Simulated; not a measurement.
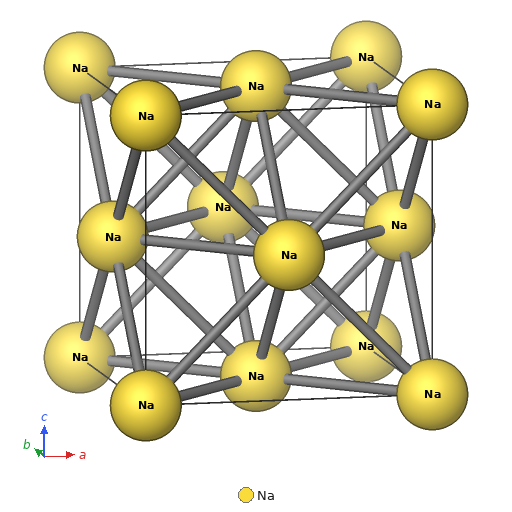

System: Na, space group Fm-3m (No. 225). The picture shows the conventional cell.

The given structure:
```yaml
crystal:
  lattice:
    - [0.00000, 2.65467, 2.65467]
    - [2.65467, 0.00000, 2.65467]
    - [2.65467, 2.65467, 0.00000]
  atoms:
    - { symbol: Na, position: [0.00000, 0.00000, 0.00000] }
```

Calculation: plane-wave DFT, scalar-relativistic PAW made under PBE with cores redone for the functional, no dispersion; the given relaxed cell is scaled uniformly, energy at zero smearing counts from the unscaled cell, pressure at the given Fermi-Dirac smearing is positive in compression. Level: BLYP, no spin polarisation.

- wave cutoff: 420 eV
- smearing width: 0.1 eV
- k mesh: 12×12×12

V(given) is 37.42 Å³/atom.

Describe the result: the energy change per atom and pressure against V/V(given). The V/V(given) takes the values 0.88, 0.92, 0.96, 1.00, 1.04, 1.08, 1.12.

A third-order Birch–Murnaghan fit gives V0 = 37.31 Å³/atom, B0 = 7.19 GPa and B′ = 3.9. The energy change per atom is 14.09 meV at V/V(given) 0.88 and 10.52 meV at 1.12; the lowest computed point is at V/V(given) 1.00 (0.00 meV), and no other minimum shows. The pressure falls from 1.16 GPa at V/V(given) 0.88 to −0.65 GPa at 1.12, and changes sign near 1.00.

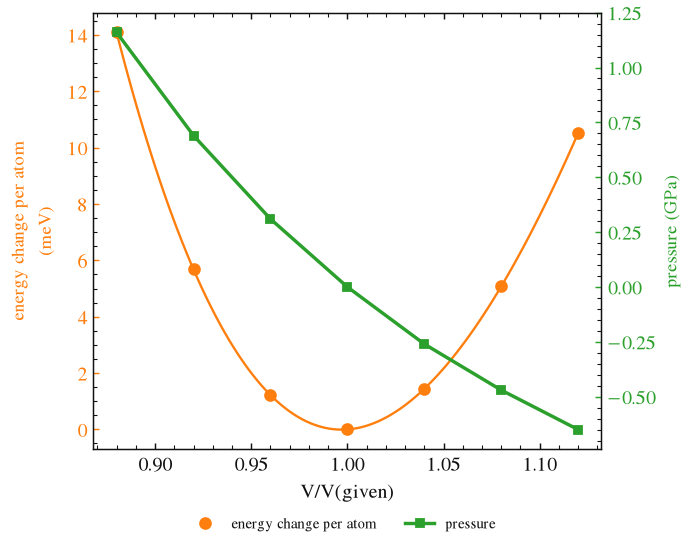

Run times: 7 timed runs behind this (BLYP equation of state) needed 0.68 to 1.2 s of wall time each (median 0.81 s), on 2 threads (processor not recorded). The program was a development build.
